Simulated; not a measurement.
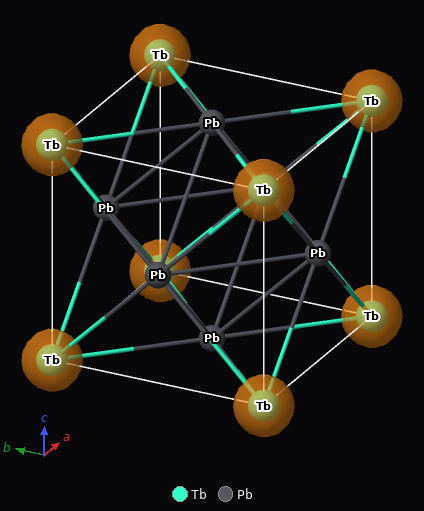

Figure 1: TbPb3. Isosurface of the spin density (up minus down) at +1.5 e/Å³ (orange), seen at an oblique angle. Sticks mark near contacts.

Space group Pm-3m; started from the AuCu3 prototype; computed pressure about 3 GPa in this cell; the SCF solution may not be the lowest one; Hubbard U of 6 eV on Tb f only; spin-polarised.

Computed with DFT PBE+U, scalar-relativistic, plane waves, PAW.

**Which atoms carry the moments, and with what signs?**

The spin density sits on Tb: +6.1 μB in one cell of 4 atoms: parallel moments, as they must be, since the calculation's own cell holds one magnetic site. The cell of the calculation (4 atoms) carries 6.2 μB of net spin moment.

Cost: the PBE+U single point behind this (4 atoms in its input) needed 23 s of wall time on 4 threads of Arm Neoverse V1, with a peak memory of 1.2 GiB. The host was shared, and the program was a development build.
